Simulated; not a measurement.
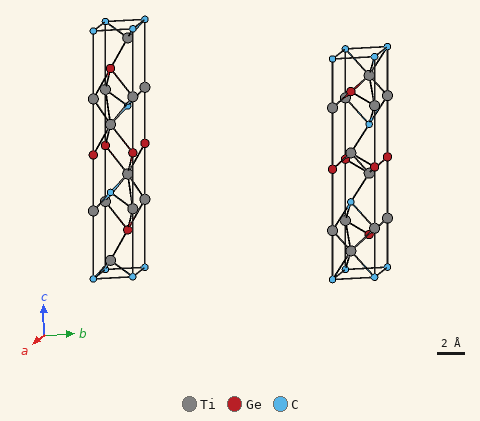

Two geometries of a crystal of Ti2GeC (built on the layered alpha-NaFeO2 type) (coarse preliminary run), drawn at one scale. One is the start of a relaxation, the other its converged end. A ball-and-stick model of the conventional cell (3 times the calculation's cell), seen slightly off an axis. Lengths and directions refer to the drawn axes.

The calculation used DFT PBEsol, scalar-relativistic, plane waves, PAW. Set-up: plane-wave cutoff 420 eV; k-point mesh 6 × 6 × 6; occupations gaussian; smearing width 0.1 eV; no spin polarisation; cell and atoms relaxed; force threshold 0.04 eV/Å; at most 70 steps.

Which geometry has the lower energy?

Answer. The left one is the relaxed one. Case: layered alpha-NaFeO2 type (R-3m, No. 166). The largest moves relative to the cell, 1.01 Å, are those of Ti atoms. Ge and C stay in place. The drawn cell changes as follows: a = b 3.261 → 3.062 Å (−6.1 %), c 17.213 → 19.349 Å (+12.4 %); the volume changes by −0.9 %. Near-neighbour distances that change, for instance: Ti–Ti 2.678 → 4.519 Å, Ti–Ti 4.270 → 2.894 Å, Ge–Ti 2.110 → 2.729 Å, C–Ti 2.687 → 2.107 Å. New near contacts form, among them: Ti–Ti (4.27 → 2.89 Å). Near contacts open, among them: Ti–Ti (2.68 → 4.52 Å). Bond angles that change, for instance: Ti–Ge–Ti 101.2° → 68.3°, Ti–Ge–Ti 78.8° → 111.7°, Ge–Ti–Ge 101.2° → 68.3°. The space group stays R-3m (No. 166). The energy falls by 12.278 eV per cell of the calculation in 10 accepted moves (12 points after the start). The largest force component goes from 14 to under 0.0001 eV/Å. Pressure: 64.66 GPa at the start and 0.03 GPa at the end. The SCF was repeated twice at an unchanged geometry on a basis and grid sized afresh for the cell, which shifted the energy by 9.9 meV per cell of the calculation at most. Cost: 43 s on 1 thread of Arm Neoverse V1, with other jobs on the host, peak memory 0.37 GiB.
